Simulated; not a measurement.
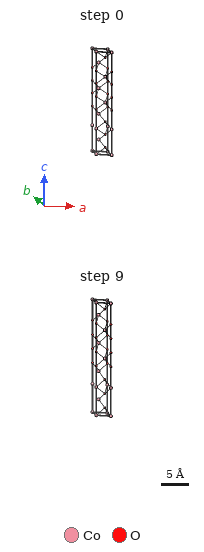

The structure of solid CoO (a generated structure, set up in P6_3/mmc) before (top) and after (bottom) a relaxation, at one scale.

The picture is a ball-and-stick view of the cell of the calculation, seen slightly off an axis.

Case: stacking ABABCBCB.

All numbers below come from DFT PBE, scalar-relativistic, plane waves, PAW. Set-up: plane-wave cutoff 420 eV; k-point mesh 12 × 12 × 3; occupations gaussian; smearing width 0.1 eV; collinear spin; cell and atoms relaxed; force threshold 0.01 eV/Å; at most 45 steps.

What changed between the two?

The run was cut off at its time limit before it had confirmed the relaxation, so the last structure need not be the relaxed one. The largest moves relative to the cell, 0.014 Å, are those of Co atoms. By element the largest moves are Co 0.014 Å, O 0.009 Å. The drawn cell changes as follows: a = b 3.005 → 2.855 Å (−5.0 %), c 19.614 → 21.547 Å (+9.9 %); the volume changes by −0.8 %. Near-neighbour distances that change, for instance: Co–O 2.124 → 2.137 Å. Bond angles that change, for instance: O–Co–O 70.5° → 78.6°, O–Co–O 90.0° → 83.8°, Co–O–Co 90.0° → 96.0°. The space group stays P6_3/mmc (No. 194). Over 8 accepted moves (9 points after the start) the energy falls by 0.900 eV per cell of the calculation. The largest force component goes from 0.61 to 0.00016 eV/Å. The pressure goes from 1.93 to 0.00 GPa. The SCF was repeated once at an unchanged geometry on a basis and grid sized afresh for the cell, which shifted the energy by 67.5 meV per cell of the calculation at most.

Cost: the PBE cell relaxation behind this (16 atoms in its input) was stopped at its time limit after 11 min of wall time on 2 threads of Arm Neoverse V2, with a peak memory of 1.2 GiB. The command was `dft run input.yaml --threads 2 --pin off --max-ram 5120MiB --backend cpu --events-out ev --progress --plain --runs-dir out`. The host was shared, and the program was a development build.
